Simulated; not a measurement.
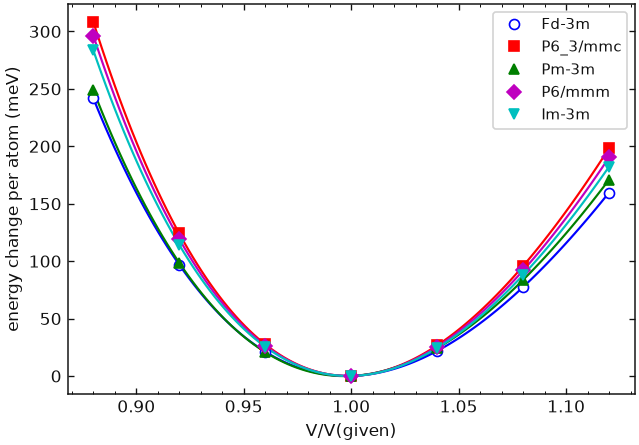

Computed with an electronic-structure code: plane-wave DFT, scalar-relativistic PAW made under PBE with cores redone for the functional, no dispersion; the given relaxed cell is scaled uniformly, energy at zero smearing counts from the unscaled cell, pressure at the given Fermi-Dirac smearing is positive in compression. Level: PBEsol, no spin polarisation.

wave cutoff 420 eV; smearing width 0.1 eV.

Caption: Energy change per atom against V/V(given), with one curve for each structure, for Ir. Each energy curve has its own zero, so the curves don't rank the structures.

Settings that differ: Fd-3m: k mesh 11×11×11; P6_3/mmc: k mesh 15×15×4; Pm-3m: k mesh 14×14×14; P6/mmm: k mesh 11×11×15; Im-3m: k mesh 16×16×16; V(given) differs: Fd-3m 20.89 Å³/atom, P6_3/mmc 14.09 Å³/atom, Pm-3m 16.44 Å³/atom, P6/mmm 14.50 Å³/atom, Im-3m 14.57 Å³/atom.

The fitted equilibrium volumes, smallest first, are P6_3/mmc 14.07, P6/mmm 14.48, Im-3m 14.55, Pm-3m 16.39, Fd-3m 20.85 Å³/atom. The fitted bulk moduli, smallest first, are Fd-3m 207, Pm-3m 276, Im-3m 343, P6/mmm 360, P6_3/mmc 385 GPa.

Cost: 35 timed runs behind this (PBEsol equation of state) took 0.73 to 7.7 s of wall time each (median 1.3 s), on 2 threads of Arm Neoverse V2 (where recorded). Some hosts were shared, so the times are rough. The program was a development build.
